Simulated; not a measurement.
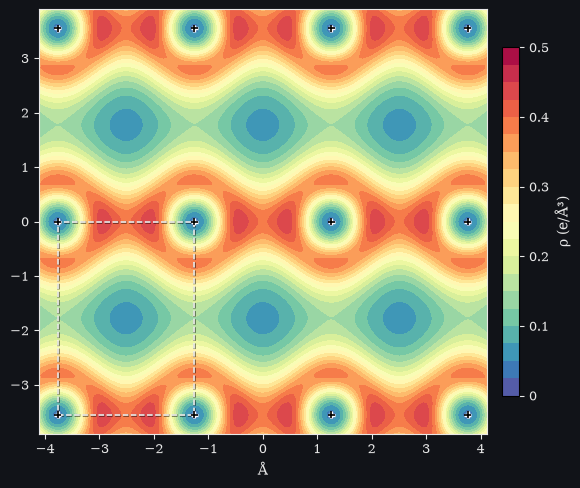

The valence electron density on a plane through atoms (crosses mark nuclei in the plane).

All numbers below come from DFT, PBEsol, plane waves (420 eV) with PAW, scalar-relativistic.

Candidates:
A. Si, a = 2.51 Å, b = 2.51 Å, c = 2.51 Å, α = 90.00°, β = 90.00°, γ = 90.00°. Space group Pm-3m; set up as Si, simple cubic; a generated structure, not necessarily the stable one; a base cell at its own volume.
B. Co, a = 2.39 Å, b = 2.39 Å, c = 7.74 Å, α = 90.00°, β = 90.00°, γ = 120.00°. Space group P6₃/mmc; set up as Co, dhcp; a generated structure, not necessarily the stable one; changed on purpose from its base cell (volume × 0.92); computed pressure about 26 GPa in this cell; spin-polarised.

Q: Which candidate gave the map?

A: Candidate A: Si on the (011) plane of the conventional cell, which holds Si. Si–Si (2.51 Å): ρ at the midpoint is about 0.4 e/Å³.

Timing: of two timed runs behind this (PBEsol equation of state), the shorter took 0.69 s of wall time and the longer 16 s, on 2 threads (processor not recorded). The program was a development build.
